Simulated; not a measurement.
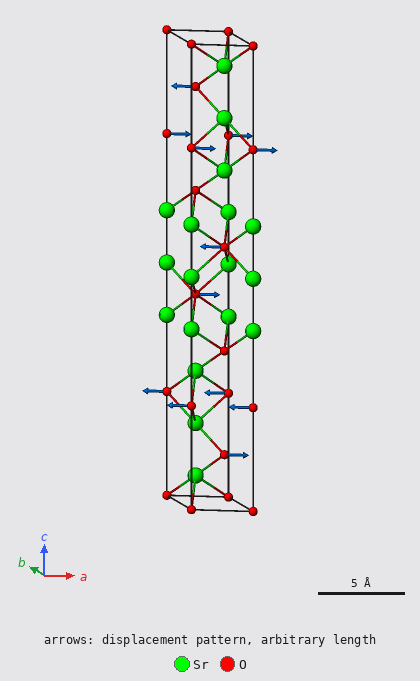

One vibrational mode of solid SrO (a generated structure) at the zone centre. Displacements are drawn as blue arrows; their common scale and sign are arbitrary. The picture is a ball-and-stick view of the conventional cell (3 times the calculation's cell), seen slightly off an axis. Lengths and directions refer to the drawn axes.

The calculation used DFT PBE, scalar-relativistic, plane waves, PAW.

Input
```yaml
crystal:
  lattice:
    - [1.8068827286, 1.0432042297, 9.3280357606]
    - [-1.8068827286, 1.0432042297, 9.3280357606]
    - [0.0, -2.0864084595, 9.3280357606]
  atoms:
    - { symbol: Sr, position: [0.5, 0.5, 0.5] }
    - { symbol: Sr, position: [0.6124063137, 0.6124063137, 0.6124063137] }
    - { symbol: Sr, position: [0.3875936863, 0.3875936863, 0.3875936863] }
    - { symbol: O, position: [0.0, 0.0, 0.0] }
    - { symbol: O, position: [0.7770653443, 0.7770653443, 0.7770653443] }
    - { symbol: O, position: [0.2229346557, 0.2229346557, 0.2229346557] }
basis:
  ecutwfc: 420
kpoints:
  mp_grid: { grid: [6, 6, 6] }
hamiltonian:
  xc: pbe
scf:
  occupations: { method: fixed }
output:
  eigenvalues: true
phonons:
  method: dfpt
  dielectric: true
  rigid_motions: translations
  eigenvectors: true
```

Command:
```bash
dft run input.yaml --threads 1 --pin off --max-ram 2560MiB --backend cpu --events-out ev --progress --plain --runs-dir out
```

Frequencies are those without the non-analytic (LO–TO) term.

What mode is this, and where does it lie in the spectrum?

This is the E_g mode (doubly degenerate; one member of the set is drawn) at 225 cm⁻¹, optical level 7 of 10, counted from below, Raman-active by symmetry. The Sr (3b) and O (3a) atoms stay at rest; atoms of one kind move against one another, with no net shift of any sublattice; the kinetic energy is shared as O 98 %, Sr 2 %.

Cost: the PBE phonon run behind this took 15 min on one thread of Arm Neoverse V1, with a peak memory of 1.4 GiB. The host was shared, so the time is rough. The program was a development build.
